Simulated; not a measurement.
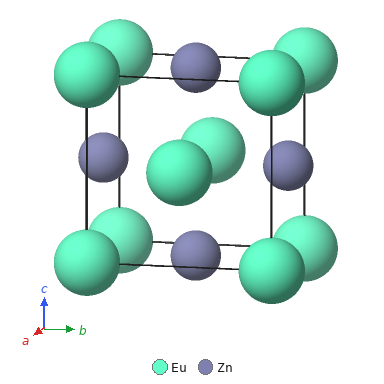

We look at a spheres-only model of the crystal slightly off an axis. Lines trace the edges of the unit cell.

Size of the cell: a = 3.80 Å, b = 5.42 Å, c = 5.42 Å, α = 90.00°, β = 90.00°, γ = 90.00°.

Question: Determine the stoichiometry.

Answer: EuZn. The cell holds 2 Eu, 2 Zn, counting shared atoms by their share.

Question: Which ideal structure underlies this cell?

Answer: Strictly the space group is P4/mmm (No. 123, within 0.01 Å). It is a distorted form of a primitive cubic structure, space group Pm-3m (No. 221) within 0.25 Å: caesium chloride (CsCl, B2) type.

The cell started as a structure type known for this compound. The cell was then strained or its atoms displaced on purpose. It was relaxed at fixed volume with DFT PBE, scalar-relativistic, plane waves, PAW.

Timing: the PBE fixed-volume relaxation behind this (4 atoms in its input) needed 79 s of wall time on 2 threads (processor not recorded). The program was a development build.
